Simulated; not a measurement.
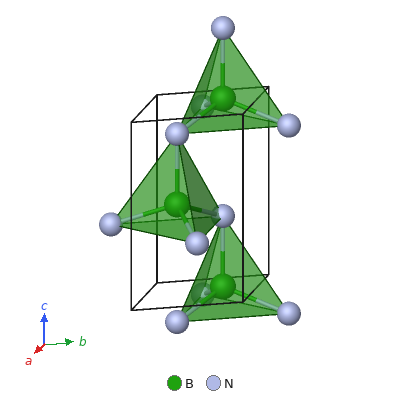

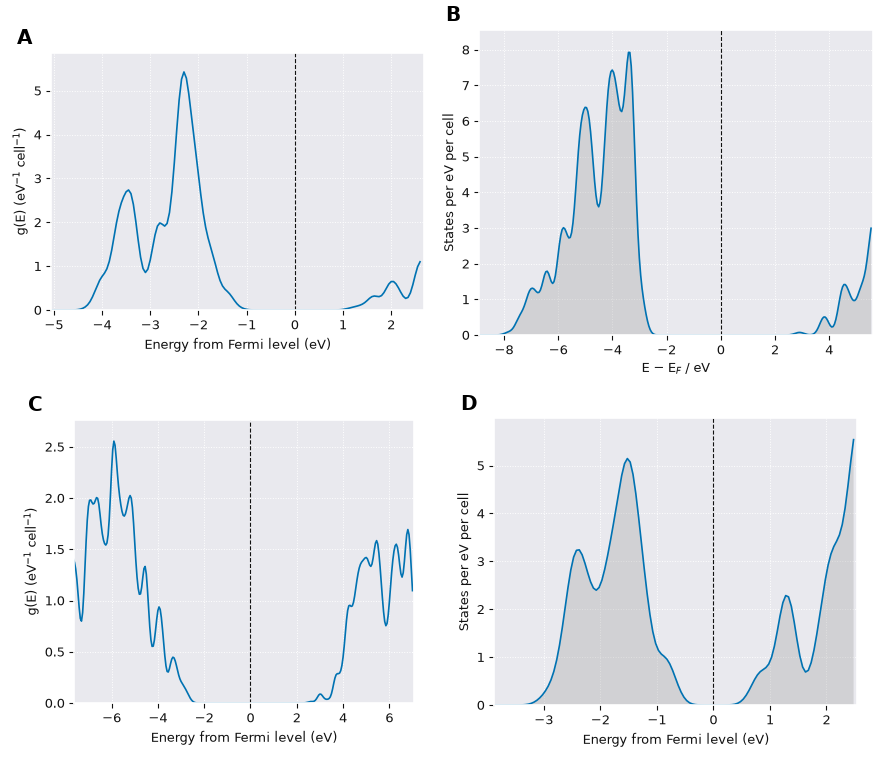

The first picture shows a structure, the second four computed total densities of states of different materials (energies from the Fermi level, put mid-gap where there is a gap; curves built from the levels of the k mesh are broadened by Gaussians of 0.3 to 0.4 eV). The structure was calculated with DFT, PBE, plane waves, PAW, no spin polarisation.

Q: Which plot belongs to the structure shown?

A: C. The structure is BN, space group P6_3mc, 4 atoms in the cell, wurtzite type, and the calculation gives a gap of 5.2 eV. The others: A is CaS, space group Fm-3m, 2 atoms in the cell, rocksalt type (PBE, gap 2.4 eV); B is KMgCl$_{3}$, space group Cmmm, 5 atoms in the cell, cubic perovskite type, shear (xy) strain +3.0% (HSE06, gap 5.8 eV); D is LaBi, space group F-43m, 2 atoms in the cell, zincblende type, hydrostatic strain −2.7% (HSE06, gap 1.6 eV).

Cost: 4 timed runs behind this (inputs of 2 to 5 atoms) took 0.84 to 60 s of wall time each, on 2 to 4 threads of Arm Neoverse V1 or Arm Neoverse V2. The hosts were shared with other jobs. The program was a development build.
